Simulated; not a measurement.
System: Ba, space group P6/mmm (No. 191).

The given structure:
```cif
data_structure
_symmetry_space_group_name_H-M 'P 1'
_symmetry_Int_Tables_number 1
_cell_length_a 7.2000
_cell_length_b 7.2000
_cell_length_c 4.2762
_cell_angle_alpha 90.000
_cell_angle_beta 90.000
_cell_angle_gamma 120.000
_cell_volume 191.98
loop_
_atom_site_label
_atom_site_type_symbol
_atom_site_fract_x
_atom_site_fract_y
_atom_site_fract_z
_atom_site_occupancy
Ba1 Ba 0.00000 0.00000 0.00000 1
Ba2 Ba 0.33333 0.66667 0.50000 1
Ba3 Ba 0.66667 0.33333 0.50000 1
```

Method: plane-wave DFT, scalar-relativistic PAW made under PBE with cores redone for the functional, no dispersion; the given relaxed cell is scaled uniformly, energy at zero smearing counts from the unscaled cell, pressure at the given Fermi-Dirac smearing is positive in compression. Level: PBE, no spin polarisation.

```csv
setting,value
wave cutoff,420 eV
smearing width,0.1 eV
k mesh,7×7×10
```

V(given) is 63.99 Å³/atom.

What does the calculation give for the energy change per atom and pressure against V/V(given)? The V/V(given) takes the values 0.88, 0.92, 0.96, 1.00, 1.04, 1.08, 1.12.

A third-order Birch–Murnaghan fit gives V0 = 63.83 Å³/atom, B0 = 8.29 GPa. The energy change per atom is 26.61 meV at V/V(given) 0.88 and 21.53 meV at 1.12; the lowest computed point is at V/V(given) 1.00 (0.00 meV), and no other minimum shows. The pressure falls from 1.24 GPa at V/V(given) 0.88 to −0.78 GPa at 1.12, and changes sign near 1.00.

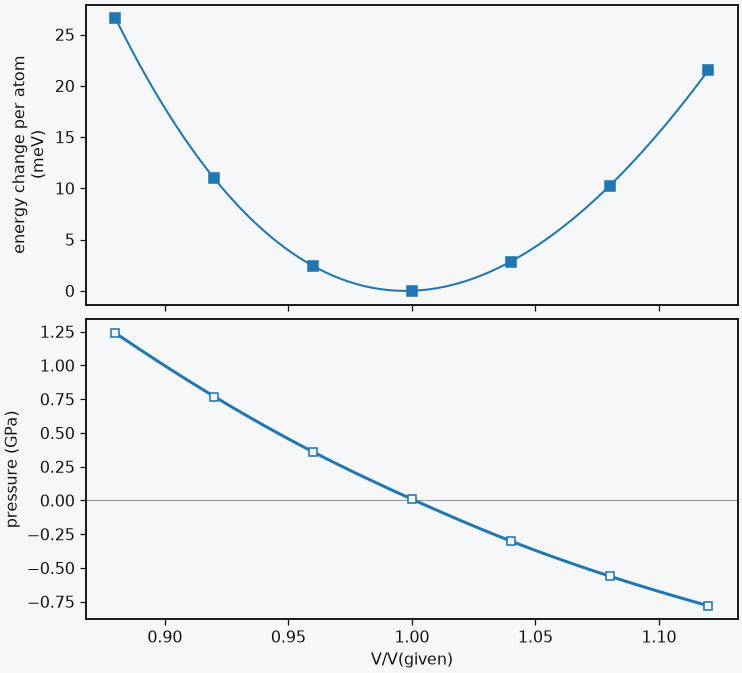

Timing: 7 timed runs behind this (PBE equation of state; inputs of 3 atoms) took 16 to 22 s of wall time each (median 20 s), on one thread (processor not recorded). The program was a development build.
